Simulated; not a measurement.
## Run report: InGa₃P₄, band-structure calculation (part 2 of 2)

Continued. System: InGa₃P₄ (8 atoms in the cell). Method: DFT, HSE06, plane waves, PAW, no spin polarisation; cutoff 420 eV, 4×2×4 k-mesh, fixed occupations. The structure was built on a prototype by a generator; it need not be a known phase. The geometry comes from this level: r2SCAN.

**Output, continued**
```
--- Forces (eV/Å), atoms counted from 1 ---
  atom   1  Ga     0.00000000    -0.01134191     0.00020544
  atom   2  P      0.00000000    -0.07261724     0.01981523
  atom   3  Ga     0.00000000     0.00000000     0.01207979
  atom   4  P      0.00000000     0.00000000    -0.00142817
  atom   5  Ga     0.00000000     0.01134191     0.00020544
  atom   6  P      0.00000000     0.07261724     0.01981523
  atom   7  In     0.00000000     0.00000000     0.00792414
  atom   8  P      0.00000000     0.00000000    -0.05862454
  max |Σ_I F_I| component: 7.43e-6 eV/Å
--- Stress (GPa, compression-positive) ---
        0.692670       0.000000       0.000000
        0.000000       0.728444       0.000000
        0.000000       0.000000       0.002407
  P = ⅓ Tr σ = 0.4745 GPa (4.745 kbar)
--- Band table (eV; the first three rows and the last of 18) ---
  k-point 0: bands = ["-10.6005", "-10.5772", "-10.5632", "-10.5331", "-10.5329", "-10.5250", "-10.5021", "-10.4917", "-10.4780", "-10.4658", "-10.4600", "-10.4470", "-10.4394", "-10.4121", "-10.4035", "-9.3558", "-9.2848", "-9.2368", "-9.1359", "-9.1182", "-6.8787", "-4.9585", "-4.8645", "-3.8422", "-0.4759", "0.8024", "1.1321", "3.0373", "3.1718", "3.7387", "3.8141", "5.1791", "5.5337", "6.5649", "6.6077", "6.6702", "8.8587", "8.8928", "9.2860", "10.3108", "10.8914", "11.4017"]
  k-point 1: bands = ["-10.5959", "-10.5793", "-10.5633", "-10.5300", "-10.5297", "-10.5261", "-10.5081", "-10.4970", "-10.4768", "-10.4725", "-10.4584", "-10.4435", "-10.4390", "-10.4116", "-10.4031", "-9.3598", "-9.2888", "-9.2376", "-9.1332", "-9.1180", "-6.6027", "-4.8698", "-4.8443", "-4.5596", "0.0906", "0.1954", "0.7302", "3.9768", "4.0107", "4.2844", "4.3946", "5.0187", "5.2086", "5.4828", "5.9722", "6.1419", "8.9438", "9.7263", "9.8160", "10.0794", "10.4239", "10.9774"]
  k-point 2: bands = ["-10.5896", "-10.5825", "-10.5634", "-10.5272", "-10.5267", "-10.5249", "-10.5146", "-10.5033", "-10.4784", "-10.4756", "-10.4570", "-10.4411", "-10.4385", "-10.4112", "-10.4026", "-9.3636", "-9.2928", "-9.2384", "-9.1307", "-9.1178", "-5.9018", "-5.7152", "-4.7731", "-4.6558", "-0.4074", "-0.2807", "2.7373", "2.7814", "4.6332", "4.6615", "4.8735", "5.0370", "5.2388", "5.4512", "5.4914", "5.8663", "8.9004", "8.9562", "9.5883", "9.7713", "10.8989", "11.0802"]
  k-point 17: bands = ["-10.5891", "-10.5802", "-10.5800", "-10.5578", "-10.5179", "-10.5059", "-10.4946", "-10.4925", "-10.4705", "-10.4588", "-10.4557", "-10.4552", "-10.4500", "-10.4136", "-10.4028", "-9.3815", "-9.2784", "-9.2357", "-9.1541", "-9.0987", "-4.4778", "-4.4746", "-4.1932", "-4.1681", "-0.4425", "-0.3223", "-0.0471", "0.4828", "3.1815", "3.1894", "3.3844", "3.5202", "4.5883", "4.6128", "4.6666", "4.6729", "10.6967", "10.7138", "10.7967", "10.9926", "11.5326", "11.6030"]
```

**File bands.tsv**
```
# k_distance	band_0	band_1	band_2	band_3	band_4	band_5	band_6	band_7	band_8	band_9	band_10	band_11	band_12	band_13	band_14	band_15	band_16	band_17	band_18	band_19	band_20	band_21	band_22	band_23	band_24	band_25	band_26	band_27	band_28	band_29	band_30	band_31	band_32	band_33	band_34	band_35	band_36	band_37	band_38	band_39	band_40	band_41
# fermi_ev = 6.670156
# lock_threshold_ev = 1e-6
# [0, 0, 0] at k_distance = 0.000000
# [0.5, 0, 0] at k_distance = 0.799977
# [0.5, 0.5, 0] at k_distance = 1.198958
# [0, 0.5, 0] at k_distance = 1.998935
# [0, 0, 0.5] at k_distance = 2.689774
# [0.5, 0, 0.5] at k_distance = 3.489751
# [0.5, 0.5, 0.5] at k_distance = 3.888732
# [0, 0.5, 0.5] at k_distance = 4.688709
# levels_relative_to = fermi_ev
# free_energy_ev = -19980.058698
# largest_residual_norms_ev = 8.134e-4 8.228e-4 9.643e-4 9.590e-4 1.084e-3 9.894e-4 1.116e-3 1.233e-3 1.326e-3 1.155e-3 1.280e-3 1.139e-3 1.186e-3 1.083e-3 1.348e-3 3.024e-4 3.316e-4 2.945e-4 3.051e-4 2.811e-4 2.831e-4 2.981e-4 2.690e-4 2.851e-4 5.685e-4 6.421e-4 7.193e-4 7.101e-4 1.035e-3 1.238e-3 1.006e-3 1.039e-3 6.140e-4 5.869e-4 9.778e-4 6.133e-4 1.603e-3 9.318e-4 1.328e-3 9.836e-4 1.437e-3 1.536e-3
0.000000	-17.270688	-17.247394	-17.233324	-17.203221	-17.203080	-17.195186	-17.172237	-17.161875	-17.148155	-17.135984	-17.130133	-17.117128	-17.109566	-17.082304	-17.073678	-16.025912	-15.954938	-15.906936	-15.806068	-15.788390	-13.548823	-11.628692	-11.534697	-10.512395	-7.146039	-5.867706	-5.538071	-3.632883	-3.498308	-2.931439	-2.856009	-1.491075	-1.136417	-0.105235	-0.062489	0.000000	2.188576	2.222678	2.615815	3.640652	4.221276	4.731502
0.799977	-17.268754	-17.266995	-17.249087	-17.225553	-17.194487	-17.162272	-17.149410	-17.149287	-17.139950	-17.134563	-17.131169	-17.130589	-17.118279	-17.082237	-17.072025	-16.039007	-15.940769	-15.906279	-15.825174	-15.773240	-11.627555	-11.587174	-10.510406	-10.489036	-7.352431	-6.889648	-5.864200	-5.484325	-3.641093	-3.536171	-2.943994	-2.897423	-2.770361	-2.733821	-1.522294	-1.105076	2.214169	2.269473	2.516860	2.716827	3.583224	4.232061
1.198958	-17.267725	-17.260685	-17.249809	-17.228750	-17.186972	-17.174211	-17.149582	-17.146432	-17.138411	-17.133181	-17.130009	-17.129646	-17.123854	-17.082612	-17.071562	-16.038736	-15.942508	-15.905702	-15.825538	-15.773240	-11.299811	-11.296371	-11.036804	-10.970795	-6.470115	-6.316959	-6.225144	-5.541577	-3.431774	-3.403421	-3.189900	-2.889402	-2.812256	-2.737132	-2.583500	-2.310009	3.150079	3.565292	3.637756	3.683486	3.941590	4.157924
1.998935	-17.264182	-17.251180	-17.221603	-17.216324	-17.202129	-17.196240	-17.170867	-17.162602	-17.142989	-17.136720	-17.135507	-17.113748	-17.113169	-17.081975	-17.073703	-16.024534	-15.958909	-15.906933	-15.806117	-15.788460	-13.128689	-12.844534	-10.612584	-10.466885	-7.232375	-6.512642	-4.224587	-4.114624	-2.931792	-2.894862	-2.641819	-2.254716	-1.490463	-1.309379	-0.518282	-0.107451	2.597679	3.022330	3.487435	4.049157	4.645574	4.978635
2.689774	-17.259743	-17.252643	-17.233600	-17.197323	-17.196852	-17.195085	-17.184726	-17.173497	-17.148526	-17.145770	-17.127180	-17.111285	-17.108665	-17.081353	-17.072757	-16.033740	-15.962976	-15.908530	-15.800847	-15.787927	-12.571963	-12.385321	-11.443207	-11.325926	-7.077600	-6.950831	-3.932810	-3.888768	-2.036912	-2.008635	-1.796680	-1.633147	-1.431339	-1.218978	-1.178769	-0.803891	2.230225	2.286029	2.918123	3.101171	4.228779	4.410076
3.489751	-17.258014	-17.255725	-17.252119	-17.226428	-17.196282	-17.164983	-17.164421	-17.163146	-17.141832	-17.129669	-17.126972	-17.126290	-17.115648	-17.083664	-17.073133	-16.051929	-15.946479	-15.906293	-15.823954	-15.768831	-11.441188	-11.421269	-10.421058	-10.393763	-7.178721	-7.160718	-7.089793	-6.242558	-3.807675	-3.708952	-3.597139	-3.575991	-1.448854	-1.221499	-1.221366	-1.020007	2.156703	2.480988	5.163787	5.268832	5.353767	5.495826
3.888732	-17.259300	-17.250336	-17.250187	-17.227942	-17.188031	-17.176025	-17.164774	-17.162648	-17.140628	-17.128948	-17.125861	-17.125352	-17.120191	-17.083747	-17.072998	-16.051699	-15.948564	-15.905824	-15.824248	-15.768856	-11.147949	-11.144731	-10.863324	-10.838297	-7.112644	-6.992489	-6.717266	-6.187376	-3.488633	-3.480715	-3.285756	-3.149965	-2.081893	-2.057377	-2.003566	-1.997254	4.026561	4.043630	4.126513	4.322448	4.862456	4.932841
4.688709	-17.254851	-17.251232	-17.227075	-17.210170	-17.197629	-17.196554	-17.178867	-17.174661	-17.147818	-17.140348	-17.134600	-17.112778	-17.107924	-17.080965	-17.072750	-16.032380	-15.967083	-15.908536	-15.800775	-15.787997	-12.162916	-12.147484	-12.076800	-11.667355	-5.739832	-5.565188	-5.421163	-5.291245	-1.987218	-1.903289	-1.794840	-1.723416	-1.694263	-1.601801	-1.510870	-0.907767	3.159437	3.202866	3.352223	3.891758	4.930033	5.162273
```

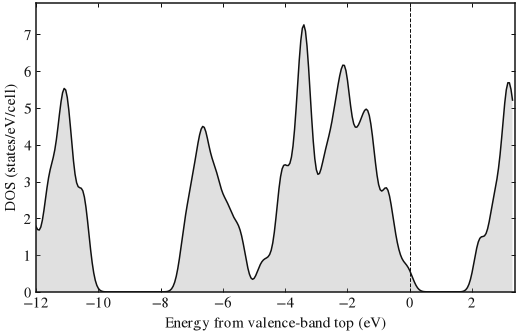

**Figure 1.** Density of states (the curve is built from the levels of the k mesh with Gaussians 0.4 eV wide, which also blur the band edges), with energies from the valence-band top. There is a gap of 2.16 eV on the k-point mesh. Small ripples come from the finite k-point mesh.

The run was set up as follows.

**Input**
```yaml
crystal:
  lattice:
    - [3.9271043277, 0.0, 0.0]
    - [0.0, 7.8740410572, 0.0]
    - [0.0, 0.0, 5.5704000966]
  atoms:
    - { symbol: Ga, position: [0.0, 0.7585191801, -0.0002179709] }
    - { symbol: P, position: [0.5, 0.7636839488, 0.2396758093] }
    - { symbol: Ga, position: [0.5, 0.0, 0.4981748649] }
    - { symbol: P, position: [0.0, 0.0, 0.7412564338] }
    - { symbol: Ga, position: [0.0, 0.2414808199, -0.0002179709] }
    - { symbol: P, position: [0.5, 0.2363160512, 0.2396758093] }
    - { symbol: In, position: [0.5, 0.5, 0.4999151624] }
    - { symbol: P, position: [0.0, 0.5, 0.781737862] }
kpoints:
  mp_grid: { grid: [4, 2, 4] }
  band_path:
    path:
      - [0.0, 0.0, 0.0]
      - [0.5, 0.0, 0.0]
      - [0.5, 0.5, 0.0]
      - [0.0, 0.5, 0.0]
      - [0.0, 0.0, 0.5]
      - [0.5, 0.0, 0.5]
      - [0.5, 0.5, 0.5]
      - [0.0, 0.5, 0.5]
    npoints: 1
hamiltonian:
  xc: hse06
scf:
  occupations: { method: fixed }
  n_extra_bands: 6
output:
  forces: true
  stress: true
  eigenvalues: true
```

Launched with:
```bash
dft run input.yaml --threads 4 --pin off --max-ram 6451MiB --backend cpu --events-out ev --progress --plain --runs-dir out
```

**Key numbers**

- outcome: converged
- space group (tolerance 0.01 Å): Pmm2 (25)
- electrons treated: 72
- free energy: −19980.0587 eV
- Fermi energy: 6.670 eV
- gap on the k-point mesh: 2.16 eV
- pressure: 0.47 GPa
- largest force (length of the vector): 0.075 eV/Å
- hardware: 4 threads of Intel Xeon (Sapphire Rapids), 64 GiB of memory available, shared host
- wall time: 1.7 min (CPU time 6.1 min)
- peak memory: 3.2 GiB

The program warns: the exchange loop's threshold is looser than advised for the stress; the SCF threshold is looser than advised for the printed stress.
